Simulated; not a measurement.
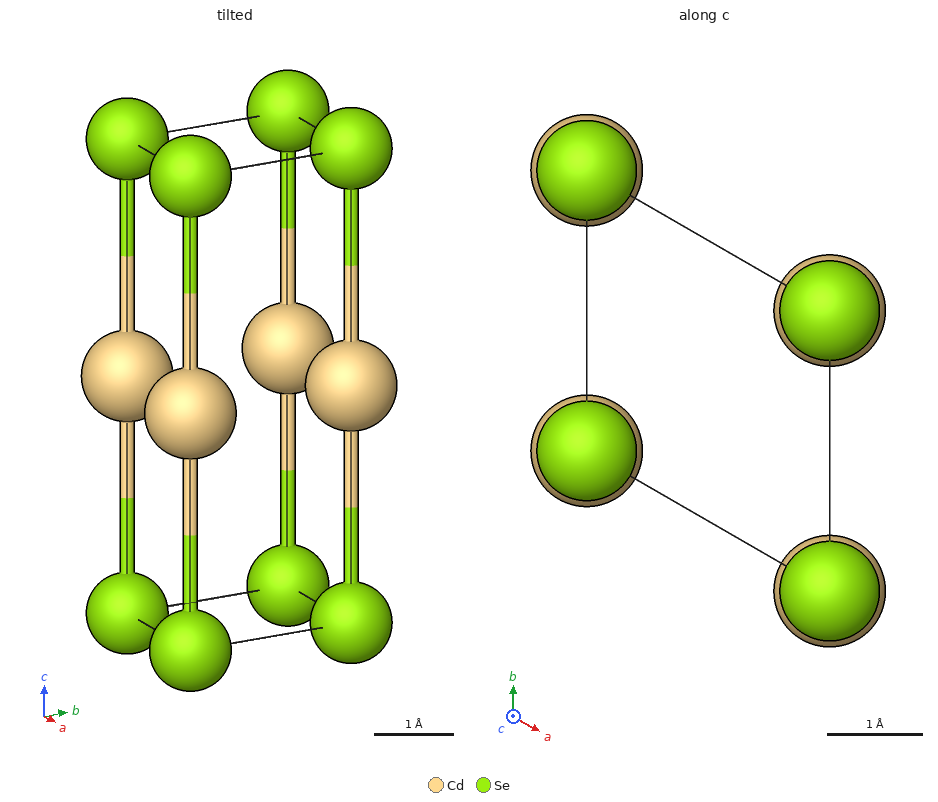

Ball-and-stick representation of a periodic structure, projected slightly off an axis and along the c axis. Thin lines show the conventional unit cell, with boundary atoms drawn in all their periodic places. Cell: a = 2.95 Å, b = 2.95 Å, c = 6.15 Å, α = 90.00°, β = 90.00°, γ = 120.00°.

The model was built from a random cell made by a generator, so it need not be a real form of the compound. Earlier steps of the study may have refined or changed the cell and positions. It was run through an electronic-structure code as a DFT input.

> What is this?

The solid is CdSe. The symmetry is that of P6/mmm (No. 191), on a primitive hexagonal lattice. The cell comprises 1 formula unit: 1 Cd, 1 Se. About every Se there are two Cd in a linear arrangement at about 3.1 Å. Some metal-metal contacts may not be counted. The bonds build CdSe chains along [001].

Results below were computed with DFT PBE, scalar-relativistic, plane waves, PAW; the settings were 420 eV cutoff, a 24×24×10 grid in reciprocal space, Gaussian smearing of 0.1 eV, no spin polarisation.

> What does the calculation say: metal or gapped?

No gap: in this calculation bands cross the Fermi level.

> What are the atomic charges by Bader's partition?

Cd +0.20 e; Se -0.20 e.

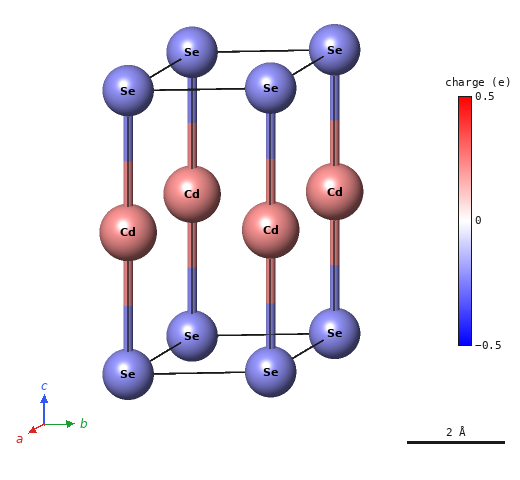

The atoms coloured by those charges. The run's cell of 2 atoms is drawn.

> Is the structure in equilibrium?

Yes. All forces vanish to within 0.01 eV/Å. The pressure is 0.0 GPa, close to zero.

The PBE single point behind this (2 atoms in its input) took 55 s (wall time) on one thread of Arm Neoverse V1, with a peak memory of 0.68 GiB. Command: `dft run input.yaml --threads 1 --pin off --max-ram 2048MiB --backend cpu --events-out ev --progress --plain --runs-dir out`. The host was shared, and the program was a development build.
